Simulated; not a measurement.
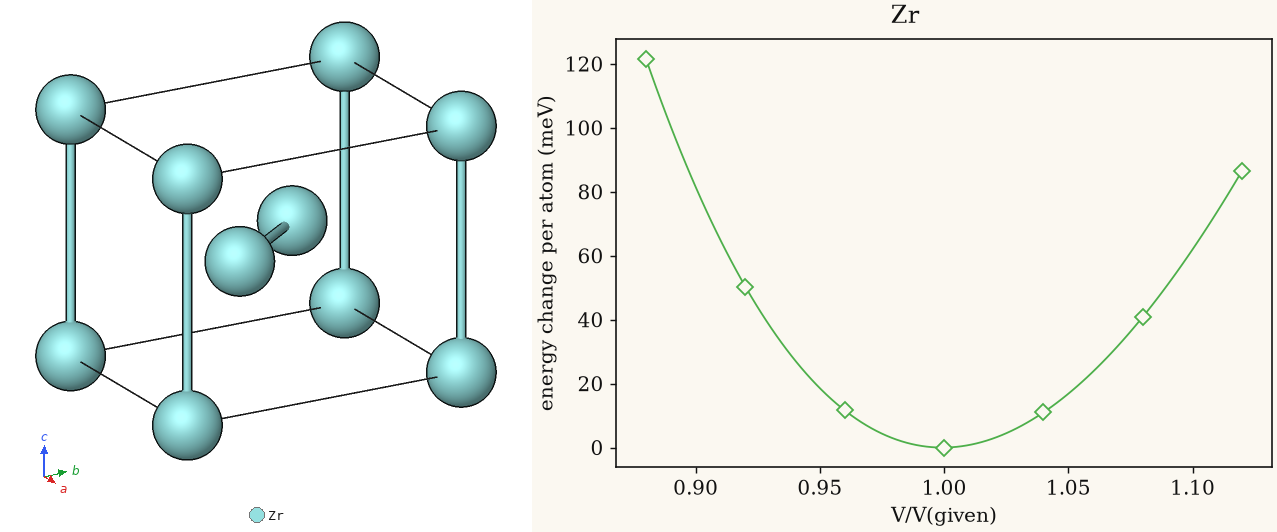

The picture above shows the energy change per atom against V/V(given) for Zr, space group P6/mmm (No. 191). The conventional cell is drawn beside the plot.

Cell as given: a = 4.976 Å, b = 4.976 Å, c = 3.107 Å, α = 90.00°, β = 90.00°, γ = 120.00°; 3 atoms.

How it was computed, with an electronic-structure code: plane-wave DFT, scalar-relativistic PAW made under PBE with cores redone for the functional, no dispersion; the given relaxed cell is scaled uniformly, energy at zero smearing counts from the unscaled cell, pressure at the given Fermi-Dirac smearing is positive in compression. Level: PBEsol, no spin polarisation.

wave cutoff 420 eV; smearing width 0.1 eV; k mesh 8×8×11.

V(given) is 22.21 Å³/atom.

Question: Give the fitted equation-of-state parameters.

Answer: A third-order Birch–Murnaghan fit gives V0 = 22.20 Å³/atom, B0 = 102 GPa and B′ = 3.5.

Time and hardware: 7 timed runs behind this (PBEsol equation of state; inputs of 3 atoms) took 2.3 to 4.5 s of wall time each (median 3.5 s), on 2 threads of Arm Neoverse V1. The hosts were shared, and the program was a development build.
